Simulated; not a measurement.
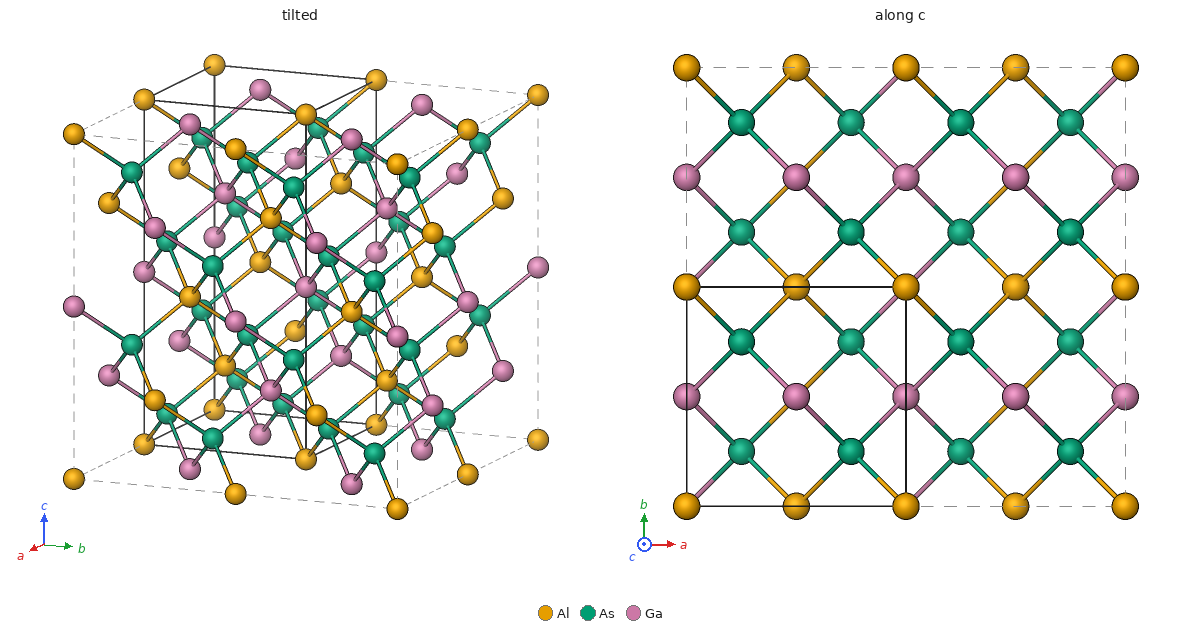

The image is a ball-and-stick drawing of a crystal, viewed slightly off an axis and along the c axis. Solid lines give the conventional unit cell, repeated here 2×2×1 times.

AlGaAs2, space group I-42d (No. 122), a = 5.67 Å, b = 5.67 Å, c = 11.35 Å, α = 90.00°, β = 90.00°, γ = 90.00°.

The numbers come from an electronic-structure code, difference of finished runs, DFT, HSE06, plane waves, PAW, using plane waves up to 420 eV.

What is the band gap, if any?

Answer. A semiconductor at this level, with a gap of 2.08 eV.

Provenance: a structure type filled with these elements by a generator (whether the compound takes this form wasn't checked). Earlier steps of the study, as a rule a relaxation of our own, may have changed the cell and positions, so they can lie some per cent off the listed ones. It was the input of a calculation with the program.
